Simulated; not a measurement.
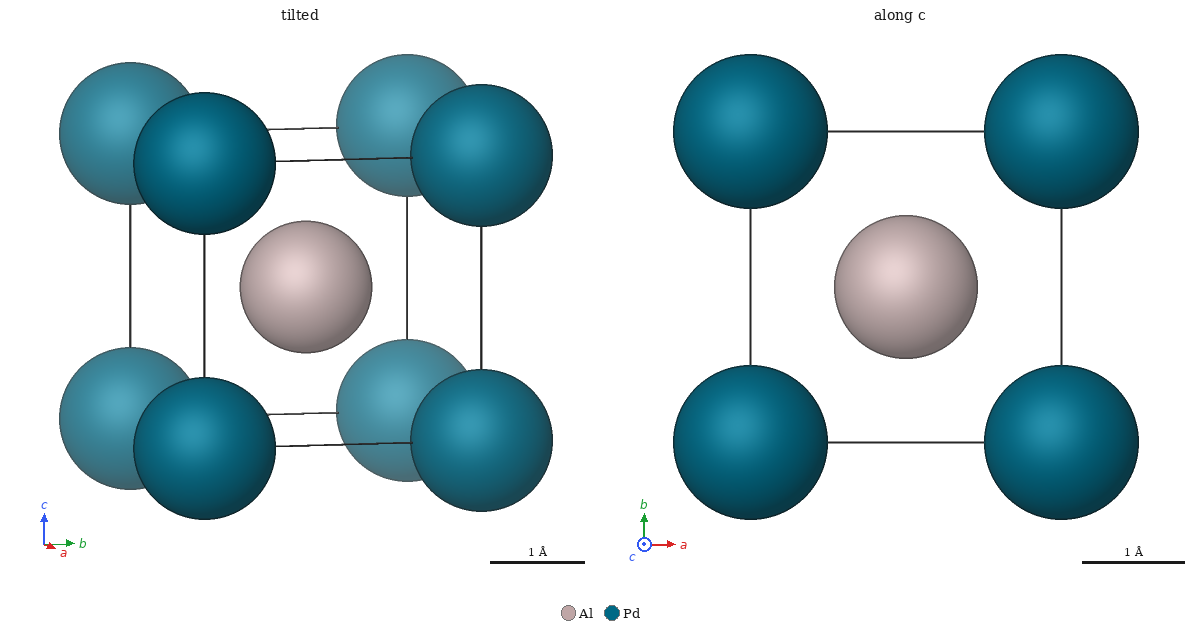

A spheres-only rendering, viewed slightly off an axis and along the c axis. The parallelepiped is the conventional unit cell.

AlPd, caesium chloride (CsCl, B2) type, space group Pm-3m (No. 221), a = 3.076 Å, b = 3.076 Å, c = 3.076 Å, α = 90.00°, β = 90.00°, γ = 90.00°. Origin of the cell: a random cell made by a generator, so it need not be a real form of the compound. Earlier steps of the study may have refined or changed the cell and positions. The program was used for an electronic-structure calculation on it.

This one geometry was computed with an electronic-structure code (DFT, plane waves, PAW) at three levels of theory: LDA, r2SCAN and PBE.

> Which level gives the highest pressure at this volume, and what does that say about its equilibrium volume?

Highest: PBE (0.0 GPa), which points to the largest equilibrium volume. Lowest, with the smallest volume: LDA (-9.4 GPa). Levels within 0.5 GPa of each other can't be told apart.

> How does the band gap change with the level of theory?

All levels give a metal.

> Collect the results in a table.

| level | cutoff (eV) | k-mesh of the run's cell | gap (eV) | pressure (GPa) |
| --- | --- | --- | --- | --- |
| LDA | 420 | 18×18×18 | metal | -9.4 |
| r2SCAN | 500 | 18×18×18 | metal | -3.9 |
| PBE | 420 | 18×18×18 | metal | 0.0 |

Gaps are taken on the k-mesh, the band path or extra points of each run.

Wall-clock times with 2 atoms in the input: PBE single point, 17 s; LDA single point, 18 s; r2SCAN single point, 21 s. They ran on one thread of Intel Xeon 6975P-C (Granite Rapids). Launch command: `dft run input.yaml --threads 1 --pin off --max-ram 2560MiB --backend cpu --events-out ev --progress --plain --runs-dir out`. The times give a sense of scale, and aren't a controlled comparison. The hosts were shared with other jobs. The program was a development build.
